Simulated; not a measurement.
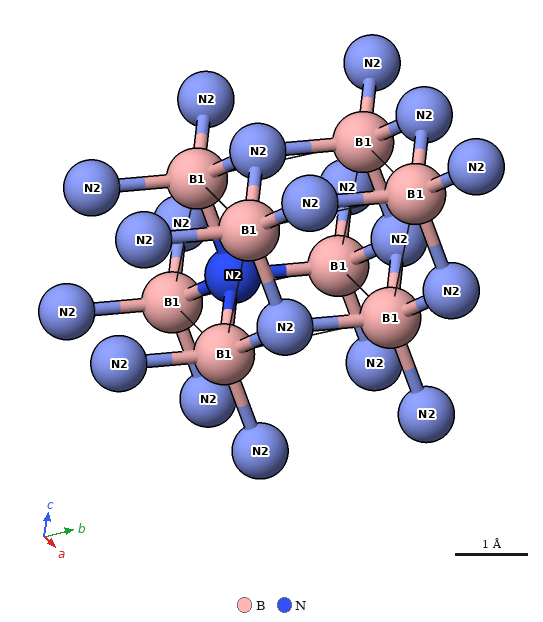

**Figure 1.** The input geometry of run A (ball-and-stick view of the cell of the calculation, seen slightly off an axis; neighbours outside the cell are drawn fainter; atoms are numbered from 1 in the order of the input).

# BN: a changed input and its effect

System: BN (R3m, 2 atoms in the cell).
Method of run A: DFT, PBE, plane waves, PAW, no spin polarisation.

The structure was built on a prototype by a generator. The geometry comes from this level: r2SCAN (a point of a series of strains). Text and figures count atoms from 1; the logs count them from 0 in places.

## The input, run A
```yaml
crystal:
  lattice:
    - [-0.0368184392, 1.7680070105, 1.7680070105]
    - [1.7680070105, -0.0368184392, 1.7680070105]
    - [1.7680070105, 1.7680070105, -0.0368184392]
  atoms:
    - { symbol: B, position: [-0.0003819355, -0.0003819355, -0.0003819355] }
    - { symbol: "N", position: [0.2503819355, 0.2503819355, 0.2503819355] }
kpoints:
  mp_grid: { grid: [12, 12, 12] }
  band_path:
    path:
      - [0.0, 0.0, 0.0]
      - [-0.5, -0.5, 0.0]
      - [-0.375, -0.375, 0.25]
      - [-0.375, 0.0, 0.375]
      - [0.0, 0.0, 0.5]
      - [-0.5, -0.25, 0.25]
    npoints: 1
hamiltonian:
  xc: pbe
scf:
  occupations: { method: fermi_dirac, width: 0.02 }
  n_extra_bands: 4
output:
  forces: true
  stress: true
  eigenvalues: true
```

Command:
```bash
dft run input.yaml --threads 4 --pin off --max-ram 3686MiB --backend cpu --events-out ev --progress --plain --runs-dir out
```

Hardware: 4 threads of an x86-64 CPU, shared host.

## Output, shortened to warnings, some set-up lines, iterations and results (run A)
```
Basis set: ecut = 420 eV, 229 PW (Γ), exchange–correlation on 36×36×36 points (8 copies of the dense FFT grid, shifted against one another)
Symmetry: 6 space group operations
k-points: 189 of 1728 (time reversal used)
Initial density: superposition of atomic densities (neutral atoms: chi_scale 0, normalization atom), corrected by the library's trained network
[...]
SCF iter   1: F=—  HF=-542.226179 eV  |F-HF|=—  |Δ(HF+E_count)|=         —  Δρ=1.94e-3  dr2=1.18e-4  ethr=1.77e-3  ⟨swp⟩=4.9  Hψ=9850  notcnv=0
SCF iter   2: F=—  HF=-542.226433 eV  |F-HF|=—  |Δ(HF+E_count)|=   2.54e-4  Δρ=9.56e-4  dr2=3.07e-5  ethr=1.48e-6  ⟨swp⟩=2.0  Hψ=3799  notcnv=0
SCF iter   3: F=—  HF=-542.226530 eV  |F-HF|=—  |Δ(HF+E_count)|=   9.65e-5  Δρ=9.14e-5  dr2=3.71e-7  ethr=3.83e-7  ⟨swp⟩=2.3  Hψ=2193  notcnv=0
SCF iter   4: F=-542.226530 eV  HF=-542.226530 eV  |F-HF|=3.38e-8  |Δ(HF+E_count)|=   2.30e-7  Δρ=3.98e-5  dr2=9.06e-8  ethr=4.63e-9  ⟨swp⟩=2.1  Hψ=2167  notcnv=0
SCF iter   5: F=-542.226530 eV  HF=-542.226530 eV  |F-HF|=5.73e-9  |Δ(HF+E_count)|=   3.76e-9  Δρ=1.40e-5  dr2=5.83e-9  ethr=1.13e-9  ⟨swp⟩=2.5  Hψ=2292  notcnv=0
SCF iter   6: F=-542.226530 eV  HF=-542.226530 eV  |F-HF|=2.10e-10  |Δ(HF+E_count)|=   6.61e-9  Δρ=2.12e-6  dr2=1.62e-10  ethr=7.29e-11  ⟨swp⟩=1.7  Hψ=4713  notcnv=0
SCF 1 converged in 6 iterations: F = -542.226530 eV  dr2 = 1.62e-10
NSCF: frozen V_eff on 6 k-points
SCF converged after 6 iterations
Free energy (F): -542.226530 eV
Harris-Foulkes:  -542.226530 eV  (|F-HF|=2.10e-10)
Internal energy: -542.226530 eV  (E = F + TS)
E sigma→0 (E₀):  -542.226530 eV
Fermi energy:    14.049838 eV
--- Per-component energies (eV) ---
  E_band       = 29.651904
  E_kinetic    = 187.787778
  E_local      = -171.928324  (includes V_loc(G=0)·N_el)
  E_nonlocal   = 56.913609
  E_hartree    = 48.244129
  E_xc         = -93.975248
  E_vxc        = -116.924003  (∫ρ·V_xc dr)
  E_paw        = -206.670942  (= ΣΔE_a)
  E_vpaw       = -22.685581  (= ΣTr[D̂ρ^β])
  E_aug_tail   = 0.000103  (compensation charges beyond the density's cutoff)
  E_ewald      = -362.597634
  E_smearing   = -0.000000  (= −TS)
  E_closure    = -0.000000  (closes the sum)
  Σ components = -542.226530   (vs F -542.226530, Δ=0.00e0)
--- Forces (eV/Å), atoms counted from 1 ---
  atom   1  B     -0.02448037    -0.02448037    -0.02448037
  atom   2  N      0.02448107     0.02448107     0.02448107
  max |Σ_I F_I| component: 7.02e-7 eV/Å
--- Stress (GPa, compression-positive) ---
       17.916811      10.209049      10.209049
       10.209049      17.916811      10.209049
       10.209049      10.209049      17.916811
  P = ⅓ Tr σ = 17.9168 GPa (179.168 kbar)
```

The input of run B differs as follows (lines with − go, lines with + come):
```diff
-  xc: pbe
+  xc: r2scan
-  occupations: { method: fermi_dirac, width: 0.02 }
+  occupations: { method: fixed }
```

Predict how the results change.

The total energies belong to different methods, so their difference says nothing on which is more stable or more accurate. The gap on the mesh goes from 4.36 to 4.89 eV. The pressure goes from 17.92 to 13.33 GPa. The largest force goes from 0.042 to 0.001 eV/Å. The functional changes from PBE to r2SCAN. The number of SCF iterations is the same. The default cutoff goes from 420 to 500 eV with the change. The plane waves at Γ go from 229 to 289.

## Output, shortened to warnings, some set-up lines, iterations and results (run B)
```
Basis set: ecut = 500 eV, 289 PW (Γ), exchange–correlation on 80×80×80 points (64 copies of the dense FFT grid, shifted against one another)
Symmetry: 6 space group operations
k-points: 189 of 1728 (time reversal used)
Initial density: superposition of atomic densities (neutral atoms: chi_scale 0, normalization atom), corrected by the library's trained network
[...]
SCF iter   1: F=—  HF=-543.872419 eV  |F-HF|=—  |Δ(HF+E_count)|=         —  Δρ=1.15e-2  dr2=1.08e-2  dr2_τ=3.58e-1  ethr=1.77e-3  ⟨swp⟩=4.0  Hψ=8720  notcnv=0  defer=280
SCF iter   2: F=—  HF=-543.969041 eV  |F-HF|=—  |Δ(HF+E_count)|=   9.66e-2  Δρ=6.70e-3  dr2=1.96e-3  dr2_τ=1.86e-4  ethr=1.36e-4  ⟨swp⟩=2.0  Hψ=4181  notcnv=0  defer=359
SCF iter   3: F=—  HF=-543.969261 eV  |F-HF|=—  |Δ(HF+E_count)|=   2.20e-4  Δρ=1.15e-3  dr2=5.43e-5  dr2_τ=2.61e-5  ethr=2.44e-5  ⟨swp⟩=3.0  Hψ=2556  notcnv=0  defer=373
SCF iter   4: F=—  HF=-543.969270 eV  |F-HF|=—  |Δ(HF+E_count)|=   9.16e-6  Δρ=1.27e-4  dr2=7.83e-7  dr2_τ=1.05e-7  ethr=6.79e-7  ⟨swp⟩=1.5  Hψ=1613  notcnv=0  defer=363
SCF iter   5: F=—  HF=-543.969270 eV  |F-HF|=—  |Δ(HF+E_count)|=   3.24e-7  Δρ=4.69e-5  dr2=2.03e-7  dr2_τ=1.12e-8  ethr=9.79e-9  ⟨swp⟩=2.0  Hψ=2182  notcnv=0  defer=365
SCF iter   6: F=-543.969270 eV  HF=-543.969270 eV  |F-HF|=7.87e-10  |Δ(HF+E_count)|=   6.00e-9  Δρ=7.72e-6  dr2=2.01e-9  dr2_τ=1.93e-10  ethr=1.25e-9  ⟨swp⟩=6.1  Hψ=7985  …
SCF 1 converged in 6 iterations: F = -543.969270 eV  dr2 = 2.01e-9
NSCF: frozen V_eff on 6 k-points
SCF converged after 6 iterations
Free energy (F): -543.969270 eV
Harris-Foulkes:  -543.969270 eV  (|F-HF|=7.87e-10)
Internal energy: -543.969270 eV  (E = F + TS)
E sigma→0 (E₀):  -543.969270 eV
Fermi energy:    11.710101 eV
--- Per-component energies (eV) ---
  E_band       = 25.114878
  E_kinetic    = 188.113211
  E_local      = -171.894971  (includes V_loc(G=0)·N_el)
  E_nonlocal   = 56.195281
  E_hartree    = 48.787891
  E_xc         = -92.837239
  E_vxc        = -128.509684  (∫ρ·V_xc dr)
  E_paw        = -209.687823  (= ΣΔE_a)
  E_vpaw       = -23.390265  (= ΣTr[D̂ρ^β])
  E_aug_tail   = 0.000023  (compensation charges beyond the density's cutoff)
  E_vtau       = 7.025924  (kinetic-family band-sum trace: ∫τ·v_τ [+ j·A + Jᵃ·Aᵃ] dr)
  E_ewald      = -362.597634
  E_core_change = -0.048007  (= ΣΔE_core)
  E_smearing   = -0.000000  (= −TS)
  E_closure    = -0.000000  (closes the sum)
  Σ components = -543.969270   (vs F -543.969270, Δ=0.00e0)
--- Forces (eV/Å), atoms counted from 1 ---
  atom   1  B     -0.00065120    -0.00065120    -0.00065120
  atom   2  N      0.00065128     0.00065128     0.00065128
  max |Σ_I F_I| component: 7.60e-8 eV/Å
--- Stress (GPa, compression-positive) ---
       13.328071      10.479380      10.479380
       10.479380      13.328071      10.479380
       10.479380      10.479380      13.328071
  P = ⅓ Tr σ = 13.3281 GPa (133.281 kbar)
```

## The two runs side by side

```csv
quantity,run A,run B
outcome,converged,converged
free energy per atom (eV),−271.1133,−271.9846
gap on the mesh (eV),4.36,4.89
pressure (GPa),17.92,13.33
largest force (eV/Å),0.042,0.001
SCF iterations,6,6
irreducible k-points,189,189
plane waves at Γ,229,289
```

For run A: The cell is under a pressure of 17.9 GPa at this level, so it is not at its volume of zero pressure. For run B: The cell is under a pressure of 13.3 GPa at this level, so it is not at its volume of zero pressure.

Wall-clock times with 2 atoms in the input: PBE single point, 0.49 s; r2SCAN single point, 0.78 s. They ran on 4 threads (processor not recorded). The times give a sense of scale, and aren't a controlled comparison. The program was a development build.
